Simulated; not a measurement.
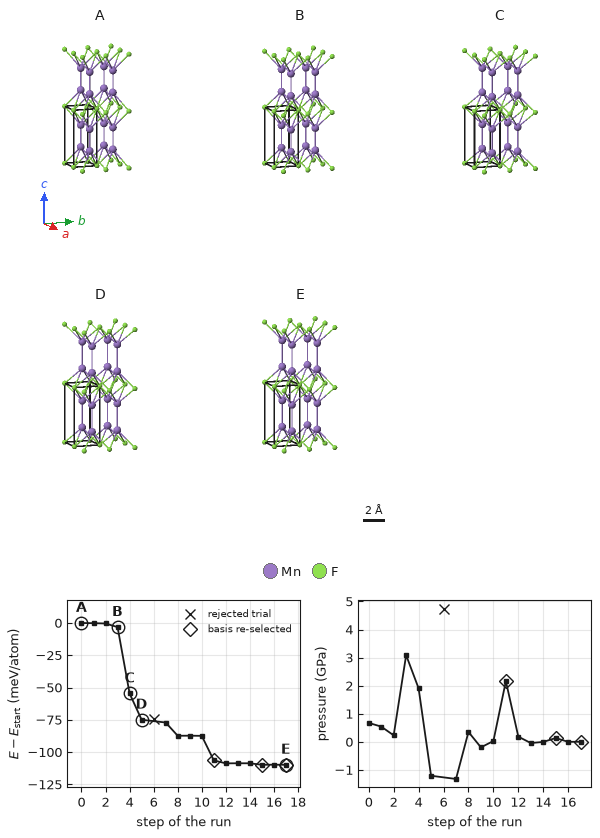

Frames of a relaxation of solid Mn2F (a generated structure, set up in P4/mmm), marked on the history of the run. A ball-and-stick model of the cell of the calculation, repeated 2 × 2 × 2 with one cell outlined, seen slightly off an axis.

Method: DFT PBE, scalar-relativistic, plane waves, PAW. Settings: plane-wave cutoff 420 eV; k-point mesh 18 × 18 × 8; occupations gaussian; smearing width 0.1 eV; collinear spin; cell and atoms relaxed; force threshold 0.01 eV/Å; at most 80 steps.

**What happens along the run?**

The largest moves relative to the cell, 0.16 Å, are those of Mn atoms. F stays in place. Cell: a = b 2.465 → 2.686 Å (+9.0 %), c 5.732 → 6.040 Å (+5.4 %). Volume +25.1 %. Among the contacts that change: Mn–Mn 2.200 → 2.638 Å, Mn–Mn 2.465 → 2.686 Å, F–Mn 2.482 → 2.550 Å. The space group stays P4/mmm (No. 123). The energy falls by 110 meV per atom in 13 accepted moves (17 points after the start). Largest force component: 0.011 eV/Å at the start, 0.0022 eV/Å at the end. Pressure: 0.68 GPa at the start and 0.01 GPa at the end. The line search rejected the trial step at point 6 of the run, counted from 0. At 3 points the geometry stayed and the basis and grid were re-selected for the new cell (energy shift of 19.0 meV per atom at most each time). The run may lie on a higher electronic state than the lowest, so the end point isn't shown to be the ground-state structure. The run took 13 min on 1 thread of Arm Neoverse V1, on a shared host, peak memory 0.69 GiB. Energy changes below include the shifts from bases selected anew. From step 0 to 3: Mn atoms move most (0.03 Å), volume +8.2 %, energy −3.2 meV per atom. From step 3 to 4: Mn atoms move most (0.10 Å), volume +10.1 %, energy −51.4 meV per atom. From step 4 to 5: Mn atoms move most (0.07 Å), volume +3.6 %, energy −20.3 meV per atom. From step 5 to 17: Mn atoms move most (0.05 Å), volume +1.4 %, energy −34.8 meV per atom.
